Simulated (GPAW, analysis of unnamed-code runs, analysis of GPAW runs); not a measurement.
# Local vibrational mode of the N-H pair in ZnSe (PBE) (GPAW)

Aim: the local vibrational mode of the N-H pair in ZnSe, to be set beside the measurement. Set-up: PBE, LCAO dzp, h 0.18, 32-site cell, PBE lattice, k: the single point 1/4 1/4 1/4. The model is a cell of 32 host atoms with N put on another atom's site and H put in between. The frequencies come from force constants among the defect atom and its neighbours, with the masses of the isotopes named. An atomic-orbital basis is far cheaper than plane waves.

What was measured. N-H stretch, 1H: 3194 cm⁻¹ at 9 K, by FTIR absorption and Raman spectroscopy (quoted in “Hydrogen in Compound Semiconductors”, 1993, E.E. Haller, quoting earlier work). N-H wag, 1H: 783 cm⁻¹ at 9 K, by FTIR absorption and Raman spectroscopy (quoted in “Hydrogen in Compound Semiconductors”, 1993, E.E. Haller, quoting earlier work). The calculation is set beside it at the end.

Method: GPAW LCAO dzp PAW DFT, PBE; relaxation of all atoms of a defect supercell, in GPAW 26.7.0.

## Step 1: The starting structure

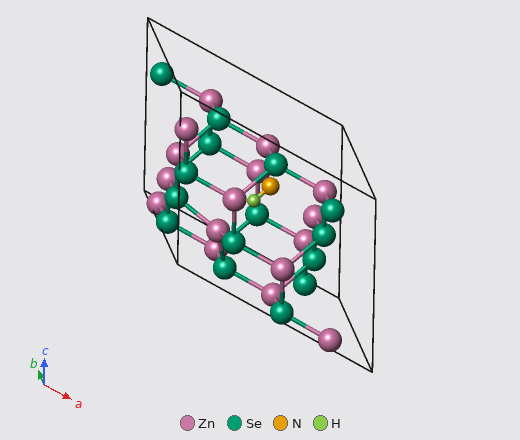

The cell as given, slightly off an axis (zinc pink, selenium teal, nitrogen orange, hydrogen green).

The cell holds 33 atoms: 16 Zn, 15 Se, 1 N and 1 H. Cell: a = 9.925 Å, b = 9.925 Å, c = 9.925 Å, α = 109.5°, β = 109.5°, γ = 109.5°. It derives from ZnSe (space group F-43m). Nearest the centre at fractional (0.460, 0.710, 0.460): H33 at 0.39 Å, N28 at 0.63 Å, Zn7 at 2.54 Å, Zn16 at 2.63 Å, Zn9 at 2.64 Å, Zn12 at 2.65 Å, Se22 at 3.74 Å, Se19 at 3.74 Å.

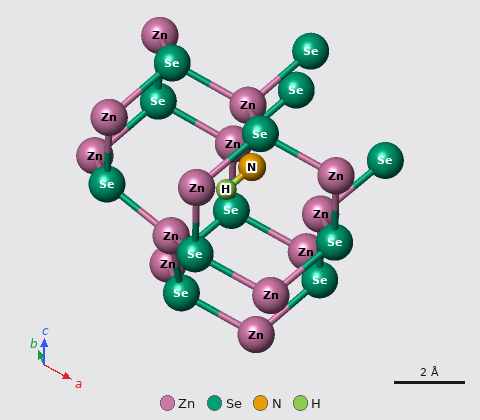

The atoms within 5 Å of the centre.

The host's primitive cell comes from a first run (GPAW LCAO dzp PAW DFT, PBE; relaxation of cell and atoms of a defect-free cell): vectors of 4.052, 4.052 and 4.052 Å. That is 23.52 Å³ an atom, 3.3 % over the diffraction cell's volume. The supercell is built on it.

## Step 2: Relaxation, charge 0

Every later number rests on the structure around the defect, so the atoms are relaxed at the host's lattice first.

The input, run.py:

```python
import numpy as np
from ase.io import read, write
from ase.parallel import parprint, world
from gpaw import GPAW
from ase.optimize import BFGS

atoms = read('POSCAR')
calc = GPAW(mode='lcao',
            h=0.18,
            basis='dzp',
            xc='PBE',
            kpts=[[0.25, 0.25, 0.25]],
            occupations={'name': 'fermi-dirac', 'width': 0.01},
            nbands=152,
            convergence={'density': 1e-05, 'forces': 0.001},
            maxiter=150,
            symmetry='off',
            txt='gpaw.txt')
atoms.calc = calc
opt = BFGS(atoms, trajectory='relax.traj', logfile='-')
done = opt.run(fmax=0.01, steps=80)
parprint('Converged:', done)
energy = atoms.get_potential_energy()
forces = atoms.get_forces()
parprint(f'Energy: {energy:.6f} eV, largest force {np.linalg.norm(forces, axis=1).max():.4f} eV/A')
calc.write('gs.gpw')
write('final.xyz', atoms)
for s in range(calc.get_number_of_spins()):
    parprint('Levels (eV), spin', s, calc.get_eigenvalues(kpt=0, spin=s)[-16:].round(3))
```

The input, POSCAR:

```
Zn Se N  Se H 
 1.0000000000000000
    -5.7300598132301195    5.7300598132301186   -5.7300598132301186
     5.7300598132301186    5.7300598132301186    5.7300598132301186
     5.7300598132301186   -5.7300598132301177   -5.7300598132301177
 Zn  Se  N   Se  H  
  16  11   1   4   1
Direct
 -0.0024468963403172 -0.0014684688219630 -0.0014315476039969
 -0.0012302732158676  0.2492150420258578  0.7510678537716602
  0.0023638884250363  0.5012316445303143  0.5006211250361321
  0.0019497175170094  0.7502333753617715  0.2497089199655451
  0.2518848461984153 -0.0003562626659000  0.7500699075770254
  0.2504603188306474  0.2520441079176499  0.4998374062453933
  0.2056364373081243  0.4531956650803190  0.2046880390202258
  0.2498673951203037  0.7478319613431734 -0.0004166308929635
  0.5010754418995196 -0.0000810073927048  0.4986140546165074
  0.5013942255084639  0.2510101219307798  0.2524378733011586
  0.4998535798139015  0.4999240213362205 -0.0020857450218600
  0.5020543992646553  0.7501590755970756  0.7514976122003922
  0.7480387066435003  0.0000174536667716  0.2485704398263158
  0.7480553700772877  0.2477438826105139 -0.0016737531324694
  0.7515819888270111  0.4993866572432742  0.7511225005228345
  0.7478213632338502  0.7483935005465895  0.4979266104000838
  0.0014049627061936 -0.0010526010750734  0.7500345171871237
  0.0020682382683923  0.2501469581452689  0.5014522185977730
 -0.0009526633214712  0.4979274596471604  0.2500829526911251
  0.0016031025022366  0.7494611910026997  0.0012211613683205
  0.2516365035263219  0.0018235484178574  0.5023268595911800
  0.2495435093950272  0.2493701372055711  0.2515817405494620
  0.2512718714513350  0.4994111441417691 -0.0010564657715016
  0.2504663472686962  0.7517173442374371  0.7521271416164313
  0.4986365830556732 -0.0002192747815547  0.2478502376860219
  0.5014363951136447  0.2507185502119030  0.0023570326298622
  0.5002724003751956  0.4991355956000824  0.7515694280339666
  0.5238700266475674  0.7727536799110211  0.5235921256074838
  0.7489431687583477  0.0008906527919467  0.0011800354933784
  0.7479916369667695  0.2477567490585663  0.7486674289739633
  0.7516315026992364  0.4997021628090407  0.5015326983646262
  0.7494646347369278  0.7497464815087354  0.2517041754654556
  0.4224516836483916  0.6709125381704180  0.4201499441842524
```

Started as:

```sh
$ OMP_NUM_THREADS=1 mpirun -n 4 gpaw python run.py > stdout
```

Log:

```text
__  _  _
 | _ |_)|_||  |
 |__||  | ||/\| - 26.7.0

Input parameters:
  mode=LCAO(),
  basis={'default': 'dzp'},
  convergence={'density': 1e-05, 'forces': 0.001},
  h=0.18,
  kpts=KPoints(kpts=array([[0.25, 0.25, 0.25]])),
  maxiter=150,
  nbands=152,
  occupations=Occupations(name='fermi-dirac', width=0.01),
  symmetry=Symmetry(point_group=False, time_reversal=False),
  xc=XC(name='PBE')

                                 Se
                              Zn

                                    Zn
                          Se
                       Zn      Se
                            Zn
                   Se           H N
                Zn  Zn        Zn  Zn
                        Se             Se
                      Zn            Zn
            Se            Se  Se
                 Se        Zn
               Zn            ZnSeZn
                       Se
                    Zn
                        Se  Se
                         Zn

Atoms  # Å, Bohr magnetons
|    | symbol |         x |         y |         z |    initial magnetic moments |
|----|--------|-----------|-----------|-----------|-----------------------------|
|  0 |     Zn | -0.002596 | -0.014232 |  0.013809 | ( 0.0000,  0.0000,  0.0000) |
|  1 |     Zn |  5.738730 | -2.882696 | -2.868597 | ( 0.0000,  0.0000,  0.0000) |
|  2 |     Zn |  5.727131 |  0.017044 | -0.010047 | ( 0.0000,  0.0000,  0.0000) |
|  3 |     Zn |  5.718557 |  2.879207 |  2.856863 | ( 0.0000,  0.0000,  0.0000) |
|  4 |     Zn |  2.852589 | -2.856672 | -5.743302 | ( 0.0000,  0.0000,  0.0000) |
|  5 |     Zn |  2.873173 |  0.015282 | -2.855023 | ( 0.0000,  0.0000,  0.0000) |
|  6 |     Zn |  2.591404 |  2.602273 |  0.245654 | ( 0.0000,  0.0000,  0.0000) |
|  7 |     Zn |  2.850979 |  5.719264 |  2.855754 | ( 0.0000,  0.0000,  0.0000) |
|  8 |     Zn | -0.014568 |  0.013640 | -5.728745 | ( 0.0000,  0.0000,  0.0000) |
|  9 |     Zn |  0.011768 |  2.864838 | -2.881200 | ( 0.0000,  0.0000,  0.0000) |
| 10 |     Zn | -0.011548 |  5.740737 |  0.012355 | ( 0.0000,  0.0000,  0.0000) |
| 11 |     Zn |  5.727781 |  2.869132 | -2.884472 | ( 0.0000,  0.0000,  0.0000) |
| 12 |     Zn | -2.861883 |  2.862083 | -5.710530 | ( 0.0000,  0.0000,  0.0000) |
| 13 |     Zn | -2.876405 |  5.715580 | -2.857224 | ( 0.0000,  0.0000,  0.0000) |
| 14 |     Zn |  2.858883 |  2.864148 | -5.749071 | ( 0.0000,  0.0000,  0.0000) |
| 15 |     Zn |  2.856428 |  5.720251 | -2.849871 | ( 0.0000,  0.0000,  0.0000) |
| 16 |     Se |  4.283661 | -4.295724 | -4.311825 | ( 0.0000,  0.0000,  0.0000) |
| 17 |     Se |  4.294857 | -1.428143 | -1.451845 | ( 0.0000,  0.0000,  0.0000) |
| 18 |     Se |  4.291603 |  1.414705 |  1.425623 | ( 0.0000,  0.0000,  0.0000) |
| 19 |     Se |  4.292269 |  4.296646 |  4.278274 | ( 0.0000,  0.0000,  0.0000) |
| 20 |     Se |  1.446920 | -1.426022 | -4.309806 | ( 0.0000,  0.0000,  0.0000) |
| 21 |     Se |  1.440585 |  1.417227 | -1.442572 | ( 0.0000,  0.0000,  0.0000) |
| 22 |     Se |  1.415799 |  4.307512 |  1.427906 | ( 0.0000,  0.0000,  0.0000) |
| 23 |     Se |  7.181932 |  1.432839 | -1.437535 | ( 0.0000,  0.0000,  0.0000) |
| 24 |     Se | -1.438277 |  1.435764 | -4.278671 | ( 0.0000,  0.0000,  0.0000) |
| 25 |     Se | -1.423122 |  4.296387 | -1.450134 | ( 0.0000,  0.0000,  0.0000) |
| 26 |     Se |  4.300024 |  1.420130 | -4.313052 | ( 0.0000,  0.0000,  0.0000) |
| 27 |      N |  4.426332 |  4.429517 | -1.574096 | ( 0.0000,  0.0000,  0.0000) |
| 28 |     Se | -4.279624 |  4.289831 | -4.293147 | ( 0.0000,  0.0000,  0.0000) |
| 29 |     Se |  1.423533 |  1.415789 | -7.156285 | ( 0.0000,  0.0000,  0.0000) |
| 30 |     Se |  1.430242 |  4.296404 | -4.317383 | ( 0.0000,  0.0000,  0.0000) |
| 31 |     Se |  1.443895 |  7.148289 | -1.440665 | ( 0.0000,  0.0000,  0.0000) |
| 32 |      H |  3.831180 |  3.857558 | -0.983789 | ( 0.0000,  0.0000,  0.0000) |

Unit cell  # Å
| periodic |         x |         y |         z |  lengths |     angles |
|----------|-----------|-----------|-----------|----------|------------|
|      yes | -5.730060 |  5.730060 | -5.730060 | 9.924755 | 109.471221 |
|      yes |  5.730060 |  5.730060 |  5.730060 | 9.924755 | 109.471221 |
|      yes |  5.730060 | -5.730060 | -5.730060 | 9.924755 | 109.471221 |

Number of symmetries: 1
Symmetry operations  # r_c * U_cc + t_c -> r_c
|   | kind |            matrix            |
|---|------|------------------------------|
| 0 |  E   |  1, 0, 0,  0, 1, 0,  0, 0, 1 |

BZ-sampling:
  Number of BZ points: 1
  Number of IBZ points: 1

K-points  # in reciprocal-cell coordinates
|   |                                coordinates |     weight |
|---|--------------------------------------------|------------|
| 0 | (  0.25000000,   0.25000000,   0.25000000) | 1.00000000 |

basis functions: 549
Spin-components: 1 (collinear spins)
Bands:           152
Projectors:      179
Spin-degeneracy: 2
Datatype:        <class 'complex'>

Density:
  Valence electrons: 288.0
  Components: 1
  Grid points: [44 44 44]
  Charge: 0.0  # |e|

Potential:
  Grid points: [44 44 44]

species:
  Zn:
    name:    Zinc
    Z:       30.0
    valence: 12
    core:    18
    charge:  0.0  # [|e|]
    compensation charges:
      type: gauss
      rc: 0.37  # [Å]
      lmax: 2
    cutoffs:
      filter: 2.14  # [Å]
      core: 2.28  # [Å]
    projectors
    | kind |    occ | energy [eV] | rcut [Å] |
    |------|--------|-------------|----------|
    |   4s |  2.000 |      -5.977 |    1.286 |
    |   4p |  0.000 |      -1.117 |    1.270 |
    |   3d | 10.000 |     -10.142 |    1.180 |
    |    s |        |      21.234 |    1.286 |
    |    p |        |      26.095 |    1.270 |
    |    d |        |      17.070 |    1.180 |

    LCAO basis set for Zn:
      Name: dzp
      File: <dir>
      Number of radial functions: 7
      Number of spherical harmonics: 21
        l=0, rc=8.1562 Bohr: 4s-sz confined orbital
        l=1, rc=12.4062 Bohr: 4p-sz confined orbital
        l=2, rc=4.3594 Bohr: 3d-sz confined orbital
        l=0, rc=4.7188 Bohr: 4s-dz split-valence wave
        l=1, rc=7.4844 Bohr: 4p-dz split-valence wave
        l=2, rc=2.8125 Bohr: 3d-dz split-valence wave
        l=1, rc=8.1562 Bohr: p-type Gaussian polarization
      Number of RI-basis functions 0

  Se:
    name:    Selenium
    Z:       34.0
    valence: 6
    core:    28
    charge:  0.0  # [|e|]
    compensation charges:
      type: gauss
      rc: 0.27  # [Å]
      lmax: 2
    cutoffs:
      filter: 1.77  # [Å]
      core: 2.67  # [Å]
    projectors
    | kind |    occ | energy [eV] | rcut [Å] |
    |------|--------|-------------|----------|
[...]
Atoms  # Å, Bohr magnetons
|    | symbol |         x |         y |         z |    initial magnetic moments |
|----|--------|-----------|-----------|-----------|-----------------------------|
[...]
| 27 |      N |  4.493960 |  4.494876 | -1.629287 | ( 0.0000,  0.0000,  0.0000) |
[...]
| 32 |      H |  3.884718 |  3.894594 | -1.023863 | ( 0.0000,  0.0000,  0.0000) |

Unit cell  # Å
| periodic |         x |         y |         z |  lengths |     angles |
|----------|-----------|-----------|-----------|----------|------------|
|      yes | -5.730060 |  5.730060 | -5.730060 | 9.924755 | 109.471221 |
|      yes |  5.730060 |  5.730060 |  5.730060 | 9.924755 | 109.471221 |
|      yes |  5.730060 | -5.730060 | -5.730060 | 9.924755 | 109.471221 |

Initialization done in: 1.537 s

convergence criteria:
- Maximum integral of absolute [dens]ity change: 1e-05 electrons / valence electron
- Maximum change in the atomic [forces] across last 2 cycles: 0.001 eV/Ang OR
Maximum error relative to the maximum force is below inf
- Maximum [total energy] change in last 3 cyles: 0.0005 eV / valence electron
- Maximum integral of absolute [eigenst]ate change: 4e-08 eV^2 / valence electron
maximum number of iterations: 150

SCF iterations
|iter     | |      energy | eigst |  dens |force |
|---------|-|-------------|-------|-------|------|
|iter:   1| |  -94.260082c|      c|       |      |
|iter:   2| |  -94.260081c|      c| -4.65 |      |
|iter:   3| |  -94.260080c|      c| -4.70 |      |
|iter:   4| |  -94.260080c|      c| -5.13c|-1.91 |
|iter:   5| |  -94.260080c|      c| -5.48c|-2.82 |
|iter:   6| |  -94.260080c|      c| -5.98c|-3.55c|

Converged in 6 steps
SCF loop duration: 21.998 s (3.666 s/step)
Energy contributions relative to reference atoms: (reference = -1774828.420072)

Energy contributions:
  Kinetic:         201.412711
  Coulomb:        -170.303451
  Zero:              2.704869
  External:          0.000000
  Xc:             -128.074209
  Entropy:          -0.000000
  Spinorbit:         0.000000
  ----------------------------
  Free energy:     -94.260080
  Extrapolated:    -94.260080

dipole moment: (81.419415, 81.254871, -81.902513)  # |e|*Ang

Fermi level: 4.364
Eigenvalues  # (at kpt = [0.250, 0.250, 0.250])
| band index |      eig [eV] | occ [0-2] |
|------------|---------------|-----------|
[...]
|        ... |               |           |
[...]
Gap: 2.722 eV
Transition (v -> c):
  (s=0, k=0, n=143, [0.25, 0.25, 0.25]) -> (s=0, k=0, n=144, [0.25, 0.25, 0.25])
No difference between direct/indirect transitions

Forces  # eV/Ang
|        x |        y |        z |
|----------|----------|----------|
[...]
Se
                               Zn

                                    Zn
                          Se
                        Zn      Se
                            Zn
                   Se           H N
                Zn  Zn         Zn  Zn
                        Se             Se
                      Zn            Zn
            Se            Se  Se
                           Zn   Se
               Zn Se         Zn  Zn
                       Se

                    Zn   Se Se
                          Zn

Atoms  # Å, Bohr magnetons
|    | symbol |         x |         y |         z |    initial magnetic moments |
|----|--------|-----------|-----------|-----------|-----------------------------|
[...]
|  8 |     Zn | -0.159372 | -0.159401 | -6.038763 | ( 0.0000,  0.0000,  0.0000) |
|  9 |     Zn | -0.007172 |  2.897093 | -2.940693 | ( 0.0000,  0.0000,  0.0000) |
| 10 |     Zn | -0.005816 |  5.802497 | -0.031972 | ( 0.0000,  0.0000,  0.0000) |
| 11 |     Zn |  5.569762 |  3.173293 | -2.704119 | ( 0.0000,  0.0000,  0.0000) |
| 12 |     Zn | -2.893667 |  2.841736 | -5.702545 | ( 0.0000,  0.0000,  0.0000) |
| 13 |     Zn | -2.862727 |  5.695201 | -2.830452 | ( 0.0000,  0.0000,  0.0000) |
| 14 |     Zn |  2.838263 |  2.836780 | -5.705941 | ( 0.0000,  0.0000,  0.0000) |
| 15 |     Zn |  3.175379 |  5.572476 | -2.706180 | ( 0.0000,  0.0000,  0.0000) |
[...]
| 23 |     Se |  7.115374 |  1.508102 | -1.476655 | ( 0.0000,  0.0000,  0.0000) |
| 24 |     Se | -1.389278 |  1.385284 | -4.375032 | ( 0.0000,  0.0000,  0.0000) |
| 25 |     Se | -1.419883 |  4.277905 | -1.413280 | ( 0.0000,  0.0000,  0.0000) |
| 26 |     Se |  4.341605 |  1.508104 | -4.250187 | ( 0.0000,  0.0000,  0.0000) |
| 27 |      N |  4.494281 |  4.494741 | -1.629291 | ( 0.0000,  0.0000,  0.0000) |
| 28 |     Se | -4.311662 |  4.310264 | -4.283170 | ( 0.0000,  0.0000,  0.0000) |
| 29 |     Se |  1.419231 |  1.418580 | -7.175370 | ( 0.0000,  0.0000,  0.0000) |
| 30 |     Se |  1.510141 |  4.341411 | -4.250296 | ( 0.0000,  0.0000,  0.0000) |
| 31 |     Se |  1.509330 |  7.115392 | -1.476814 | ( 0.0000,  0.0000,  0.0000) |
| 32 |      H |  3.884840 |  3.894404 | -1.023613 | ( 0.0000,  0.0000,  0.0000) |

Unit cell  # Å
| periodic |         x |         y |         z |  lengths |     angles |
|----------|-----------|-----------|-----------|----------|------------|
|      yes | -5.730060 |  5.730060 | -5.730060 | 9.924755 | 109.471221 |
|      yes |  5.730060 |  5.730060 |  5.730060 | 9.924755 | 109.471221 |
|      yes |  5.730060 | -5.730060 | -5.730060 | 9.924755 | 109.471221 |

Initialization done in: 1.510 s

convergence criteria:
- Maximum integral of absolute [dens]ity change: 1e-05 electrons / valence electron
- Maximum change in the atomic [forces] across last 2 cycles: 0.001 eV/Ang OR
Maximum error relative to the maximum force is below inf
- Maximum [total energy] change in last 3 cyles: 0.0005 eV / valence electron
- Maximum integral of absolute [eigenst]ate change: 4e-08 eV^2 / valence electron
maximum number of iterations: 150

SCF iterations
|iter     | |      energy | eigst |  dens |force |
|---------|-|-------------|-------|-------|------|
|iter:   1| |  -94.260092c|      c|       |      |
|iter:   2| |  -94.260092c|      c| -4.84 |      |
|iter:   3| |  -94.260091c|      c| -4.89 |      |
|iter:   4| |  -94.260091c|      c| -5.41c|-1.88 |
|iter:   5| |  -94.260091c|      c| -5.79c|-3.03c|

Converged in 5 steps
SCF loop duration: 16.645 s (3.329 s/step)
Energy contributions relative to reference atoms: (reference = -1774828.420072)

Energy contributions:
  Kinetic:         201.400663
  Coulomb:        -170.294507
  Zero:              2.705029
  External:          0.000000
  Xc:             -128.071277
  Entropy:          -0.000000
  Spinorbit:         0.000000
  ----------------------------
  Free energy:     -94.260091
  Extrapolated:    -94.260091

dipole moment: (81.441804, 81.284967, -81.903909)  # |e|*Ang

Fermi level: 4.364
Eigenvalues  # (at kpt = [0.250, 0.250, 0.250])
| band index |      eig [eV] | occ [0-2] |
|------------|---------------|-----------|
[...]
|        ... |               |           |
[...]
|        144 |         5.740 |     0.000 |
|        145 |         5.988 |     0.000 |
|        146 |         6.117 |     0.000 |
|        147 |         6.117 |     0.000 |
|        148 |         6.576 |     0.000 |
|        149 |         6.912 |     0.000 |
|        150 |         7.137 |     0.000 |
|        151 |         7.138 |     0.000 |

Gap: 2.721 eV
Transition (v -> c):
  (s=0, k=0, n=143, [0.25, 0.25, 0.25]) -> (s=0, k=0, n=144, [0.25, 0.25, 0.25])
No difference between direct/indirect transitions

Forces  # eV/Ang
|        x |        y |        z |
|----------|----------|----------|
[...]
|  0.00022 |  0.00067 | -0.00322 |  # Se  25
|  0.00286 |  0.00338 | -0.00151 |  # Se  26
| -0.00332 |  0.00689 | -0.00282 |  # N   27
|  0.00103 | -0.00123 | -0.00252 |  # Se  28
|  0.00005 |  0.00203 | -0.00033 |  # Se  29
|  0.00157 |  0.00103 |  0.00116 |  # Se  30
|  0.00089 | -0.00294 |  0.00264 |  # Se  31
| -0.00058 | -0.00396 |  0.00374 |  # H   32

# Writing to gs.gpw (mode='')
```

The job ended after 20 min (4 MPI ranks of Arm Neoverse V2, shared host; peak memory 3 GiB; 79 min of CPU time).

[end of part 1 of 2]

[Logs are printed without paths, hosts, clocks, repeated set-up lines and the standing remarks that a program may print on its own settings, such as how far it seeks lower states.]

[Hosts, paths, dates, database ids (printed as entryN), source tags and the programs' standing remarks are cut or masked in the printed files.]

[For some hosts the program warned that the k-mesh of the response run may be too coarse for force constants and the static dielectric constant; such warnings are not shown here.]
